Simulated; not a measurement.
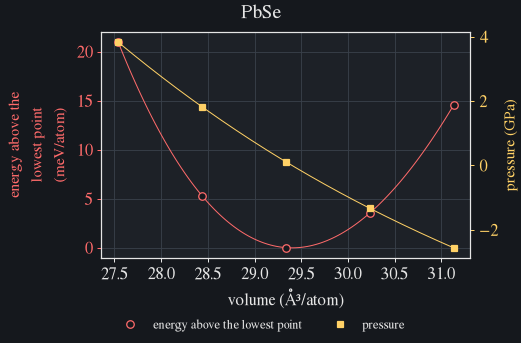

Caption: Energy above the lowest point and pressure against volume for PbSe, space group Fm-3m (No. 225) (one of a set of cubic test structures, which need not be the stable phase).

A third-order Birch–Murnaghan fit gives V0 = 29.40 Å³/atom, B0 = 50.7 GPa and B′ = 4.4. The energy above the lowest point is 21.0 meV/atom at volume 27.54 Å³/atom and 14.5 meV/atom at 31.13 Å³/atom; the lowest computed point is at volume 29.34 Å³/atom (0.0 meV/atom), and no other minimum shows among the points. The pressure falls from 3.826 GPa at volume 27.54 Å³/atom to −2.562 GPa at 31.13 Å³/atom, and changes sign near 29.41 Å³/atom.

Computed with a development build: equation of state of a cubic crystal from periodic Kohn-Sham density functional theory without spin, third-order Birch-Murnaghan fit to the free energies; pressure corrected for the finite basis. Level: HSE06, no spin-orbit coupling.

- structure type: rock salt
- atoms in cell: 2
- space group number: 225
- lattice centring: face-centred primitive
- k mesh: 4×4×4
- occupation method: Fermi–Dirac
- occupation width: 0.05 eV
- wave cutoff: 700 eV
- datasets: hard PAW
- density tolerance: 1e-10 eV
- bands: 23
- density cutoff ratio: 4
- search for lower states: default
- exchange singularity: regularized

Caveats: modest k-mesh, values are not fully converged in k; no spin-orbit coupling with 6p elements; pseudopotentials made with PBE, not this functional.
